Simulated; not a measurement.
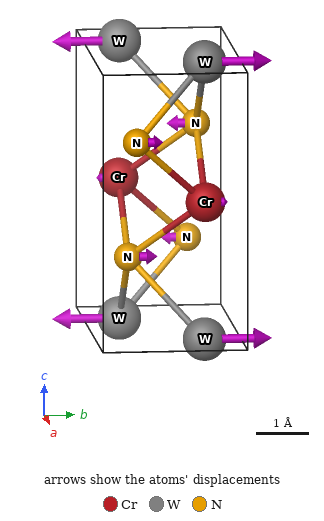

The lowest optical mode of crystalline CrWN2 (a generated structure), space group P2₁/m (No. 11), at the zone centre. The purple arrows give the relative displacements of the atoms. Style: ball-and-stick. Shown: the cell of the calculation, from a free direction. Only the shorter bonds are drawn.

These are results of DFT PBE, scalar-relativistic, plane waves, PAW, not measurements.

The input:
```yaml
crystal:
  lattice:
    - [4.8827332957, 0.0, -0.001753833]
    - [0.0, 2.7996307636, 0.0]
    - [-0.0162881872, 0.0, 5.4287550015]
  atoms:
    - { symbol: Cr, position: [0.7762498554, 0.75, 0.4984741725] }
    - { symbol: Cr, position: [0.2237501446, 0.25, 0.5015258275] }
    - { symbol: W, position: [0.7403784155, 0.75, 0.9990525826] }
    - { symbol: W, position: [0.2596215845, 0.25, 0.0009474174] }
    - { symbol: "N", position: [0.0824169276, 0.75, 0.2590019247] }
    - { symbol: "N", position: [0.5849516243, 0.25, 0.2747146385] }
    - { symbol: "N", position: [0.9175830724, 0.25, 0.7409980753] }
    - { symbol: "N", position: [0.4150483757, 0.75, 0.7252853615] }
basis:
  ecutwfc: 420
kpoints:
  mp_grid: { grid: [8, 16, 8] }
hamiltonian:
  xc: pbe
scf:
  occupations: { method: fermi_dirac, width: 0.15 }
output:
  eigenvalues: true
phonons:
  method: dfpt
  eigenvectors: true
```

Run as
```bash
dft run input.yaml --threads 4 --pin off --max-ram 8192MiB --backend cpu --events-out ev --progress --plain --runs-dir out
```

The frequencies depend somewhat on the k-mesh and the smearing.

### Is the structure stable against all modes at this point?

Yes: this softest mode has a real frequency, and so have all others here. That speaks for this wave vector alone: the rest of the zone isn't judged here. This is the B_g mode at 3.41 THz, the lowest optical level, Raman-active by symmetry. All motion is along b; atoms of one kind move against one another, with no net shift of any sublattice; the kinetic energy is shared as W 98 %, N 2 %.

Limits of the set-up: an element that often carries a moment was run without spin polarisation.

Cost: the PBE phonon run behind this took 13 min of wall time on 4 threads of Arm Neoverse N1, with a peak memory of 3.6 GiB. The host was shared, so the time is rough. The program was a development build.
